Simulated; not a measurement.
Consider SbRu.

```xyz
8
Lattice="0.0000 -5.8676 0.0000 0.0000 0.0000 -3.8358 6.5829 0.0000 0.0000" Properties=species:S:1:pos:R:3 pbc="T T T"
Ru    1.3619   -5.8408   -2.8769
Ru    5.2210   -0.0268   -0.9590
Ru    4.6533   -2.9605   -0.9590
Ru    1.9296   -2.9070   -2.8769
Sb    3.8419   -4.6949   -2.8769
Sb    2.7410   -1.1726   -0.9590
Sb    0.5505   -4.1064   -0.9590
Sb    6.0324   -1.7612   -2.8769
```

Space group Pnma; built by placing these elements on a known structure type; computed without spin polarisation.

The calculation used DFT, PAW plane waves, r2SCAN.

> What can the converged valence pseudo-density and electron localisation function tell about the bonding?

Sb–Ru (2.62 Å): the density is about 0.46 e/Å³ at the midpoint; the ELF is about 0.40 at the midpoint.
Bader's partition of the density gives Ru −0.36 and Sb +0.36 e.

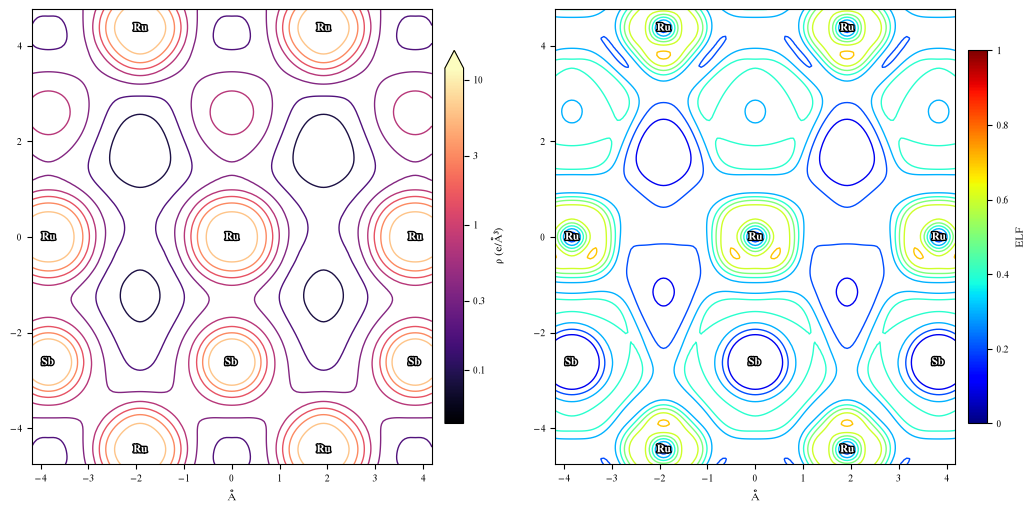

Computed valence pseudo-density and electron localisation function on the (101) plane of the conventional cell, in this order. Atoms just off the plane (Sb, 0.8 Å away) can leave unmarked features too.

In a PAW calculation such maps are meaningful between the atoms, not at the nuclei.

The run behind this (8 atoms in its input) took 5.1 min of wall time on 2 threads of Arm Neoverse V1, with a peak memory of 0.91 GiB. The command was `dft run input.yaml --threads 2 --pin off --max-ram 2560MiB --backend cpu --events-out ev --progress --plain --runs-dir out`. The host was shared with other jobs. The program was a development build.
